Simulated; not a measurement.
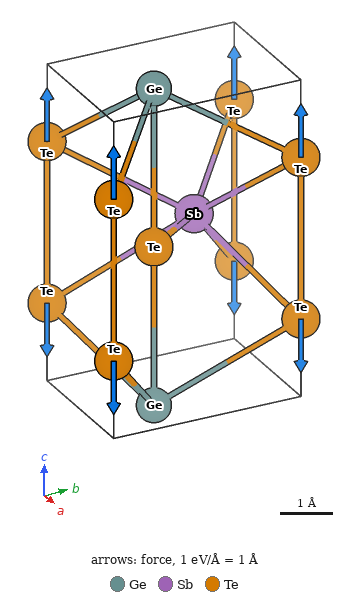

Starting geometry of crystalline GeSbTe₃ (a generated structure, set up in P-6m2) (coarse preliminary run) with the computed forces as blue arrows. Style: ball-and-stick. Shown: the cell of the calculation, slightly off an axis.

The calculation used DFT PBE, scalar-relativistic, plane waves, PAW. Settings: plane-wave cutoff 420 eV; k-point mesh 6 × 6 × 4; occupations gaussian; smearing width 0.1 eV; no spin polarisation; cell and atoms relaxed; force threshold 0.04 eV/Å; at most 70 steps.

Is this structure relaxed? If not, where do the atoms go?

It isn't relaxed: the largest force vector, on Te atoms, is 1.09 eV/Å. The atoms end up moving mostly along the starting forces (cosine between the two patterns 1.00). The largest moves relative to the cell, 0.13 Å, are those of Te atoms. Ge and Sb stay in place. The volume changes by +12.4 %, with a = b 5.071 → 5.295 Å (+4.4 %), c 6.261 → 6.455 Å (+3.1 %). Some distances before and after: Te–Te 3.196 → 3.561 Å, Sb–Te 3.336 → 3.538 Å, Te–Te 3.065 → 2.894 Å, Sb–Te 2.928 → 3.057 Å. The space group stays P-6m2 (No. 187). After 2 accepted moves (3 points after the start) the energy has fallen by 0.430 eV per cell of the calculation. The largest force component goes from 1.1 to 0.0043 eV/Å. Pressure: 6.27 GPa at the start and −0.13 GPa at the end. At 1 point the geometry stayed and the basis and grid were re-selected for the new cell (energy shift of 2.8 meV per cell of the calculation at most each time). The run took 56 s on 1 thread of Intel(R) Xeon(R) Processor @ 2.70GHz (shared host), peak memory 0.49 GiB.
